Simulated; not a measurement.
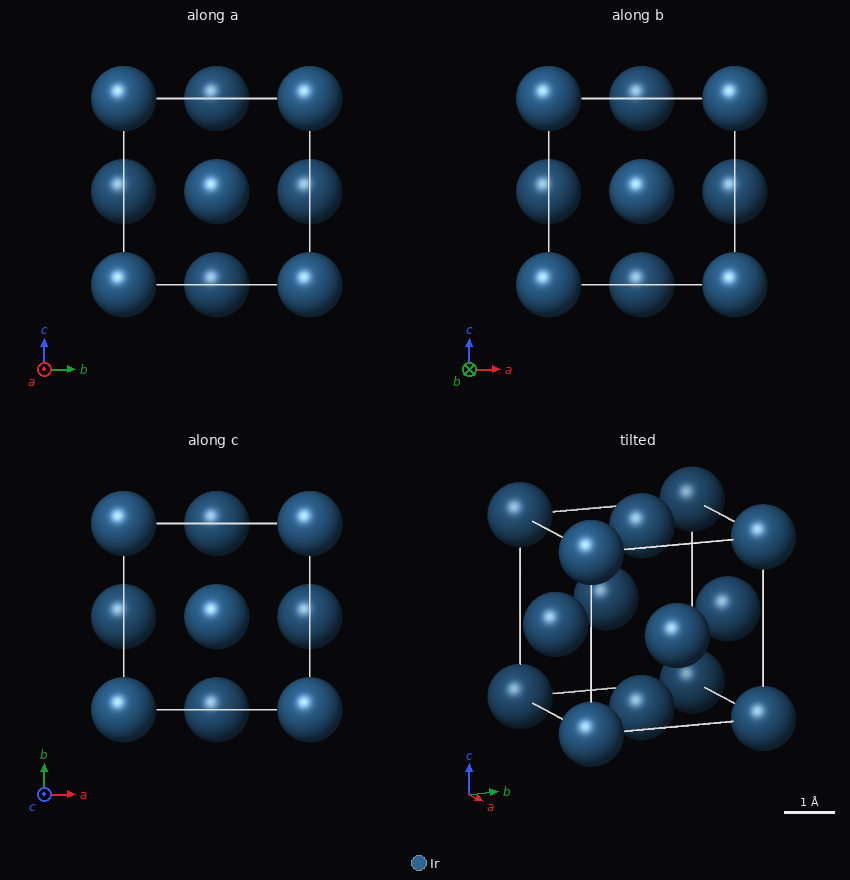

Spheres-only drawing of the structure, looking along the a axis, along the b axis, along the c axis and slightly off an axis. The parallelepiped is the conventional unit cell.

Lattice parameters: a = 3.7471 Å, b = 3.7471 Å, c = 3.7471 Å, α = 90.000°, β = 90.000°, γ = 90.000°.

Question: Put the structure into a CIF with its space group and independent sites.

Answer:
```cif
data_structure
_symmetry_space_group_name_H-M 'F m -3 m'
_symmetry_Int_Tables_number 225
_cell_length_a 3.7471
_cell_length_b 3.7471
_cell_length_c 3.7471
_cell_angle_alpha 90.000
_cell_angle_beta 90.000
_cell_angle_gamma 90.000
_cell_volume 52.61
loop_
_atom_site_label
_atom_site_type_symbol
_atom_site_symmetry_multiplicity
_atom_site_Wyckoff_symbol
_atom_site_fract_x
_atom_site_fract_y
_atom_site_fract_z
_atom_site_occupancy
Ir1 Ir 4 a 0.0000 0.0000 0.0000 1
```

Starting structure: the standard structure of this element. The cell was then set to another volume. An electronic-structure calculation with the program was run on it.

At this level of theory the cell isn't at rest (compressed, at 29 GPa), so its distances can differ from those at equilibrium, the more so the softer the solid.

Time and hardware: the HSE06 single point behind this took 20 s of wall time on 4 threads (processor not recorded). The program was a development build.
